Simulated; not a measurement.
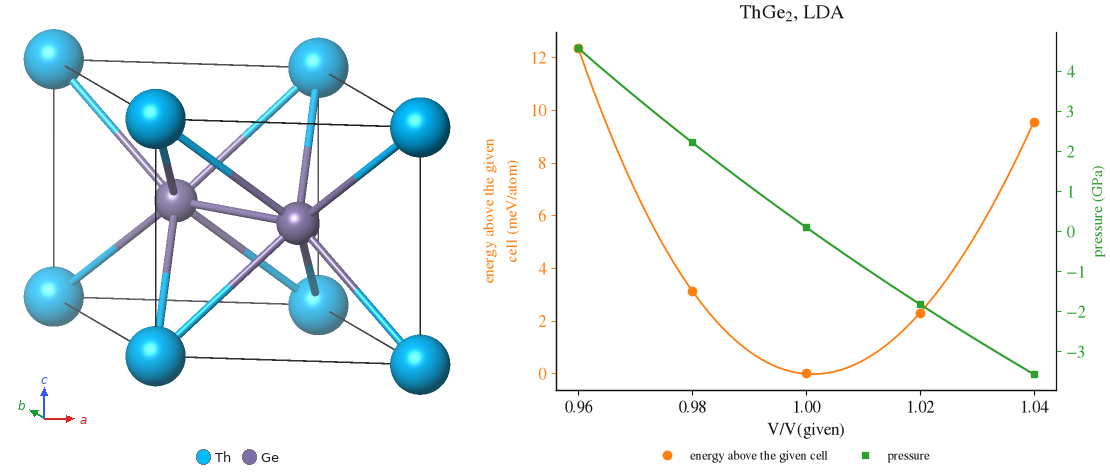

Plotted: energy above the given cell and pressure against V/V(given) for ThGe₂, space group P6/mmm (No. 191) (cell built by us, not taken from a database). The conventional cell is drawn beside the plot.

Cell as given: a = 4.341 Å, b = 4.341 Å, c = 3.977 Å, α = 90.00°, β = 90.00°, γ = 120.00°; 3 atoms.

Computed with an electronic-structure code: plane-wave density functional theory, PAW datasets, Gaussian smearing 0.05 eV: equation of state, the given cell scaled in volume with shape and atoms relaxed at each volume (as far as symmetry leaves them free); third-order Birch-Murnaghan fit. Level: LDA, no spin polarisation.

- PAW set: soft_2
- wave cutoff: 420 eV
- k mesh: 8×8×8
- symmetry use: detected

V(given) is 21.63 Å³/atom.

### How stiff is the solid, and where is its volume at rest?

A third-order Birch–Murnaghan fit gives V0 = 21.66 Å³/atom, B0 = 100 GPa and B′ = 4.1.

### What does the pressure do across the range?

It falls from 4.570 GPa at V/V(given) 0.96 to −3.565 GPa at 1.04, and changes sign near 1.00.

### Is there a gap?

No, the levels on the k mesh show a metal at every point.

Wall time of the runs with 3 atoms in the input, where recorded: LDA fixed-volume relaxation (4 runs), 4.8 to 6.7 s each; LDA single point, 7.7 s. They ran on 4 threads (processor not recorded). Each time covers all that its run computed. The program was a development build.
